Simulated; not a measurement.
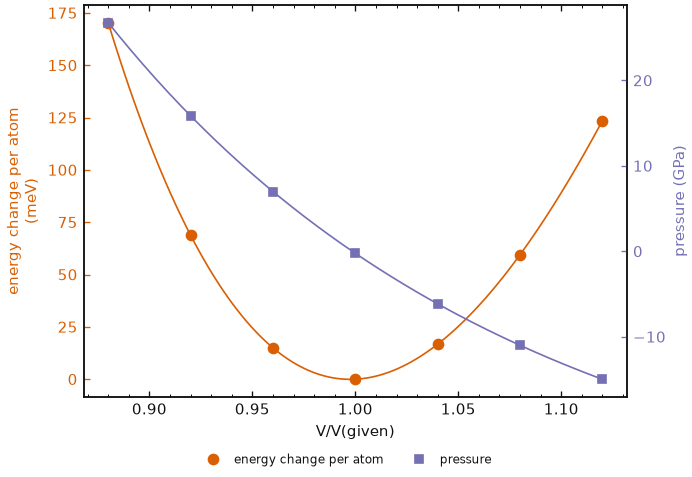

Plotted: energy change per atom and pressure against V/V(given) for Ta, space group Pm-3m (No. 221).

Cell as given: a = 2.684 Å, b = 2.684 Å, c = 2.684 Å, α = 90.00°, β = 90.00°, γ = 90.00°; 1 atom.

Method: plane-wave DFT, scalar-relativistic PAW made under PBE with cores redone for the functional, no dispersion; the given relaxed cell is scaled uniformly, energy at zero smearing counts from the unscaled cell, pressure at the given Fermi-Dirac smearing is positive in compression. Level: LDA, no spin polarisation.

- wave cutoff: 420 eV
- smearing width: 0.1 eV
- k mesh: 13×13×13

V(given) is 19.33 Å³/atom.

Question: How stiff is the solid, and where is its volume at rest?

Answer: A third-order Birch–Murnaghan fit gives V0 = 19.28 Å³/atom, B0 = 166 GPa and B′ = 4.0.

Question: Read off the course of the pressure.

Answer: It falls from 26.76 GPa at V/V(given) 0.88 to −14.98 GPa at 1.12, and changes sign near 1.00.

Cost: 7 timed runs behind this needed 0.65 to 1.3 s of wall time each (median 0.75 s), on 2 threads (processor not recorded). The program was a development build.
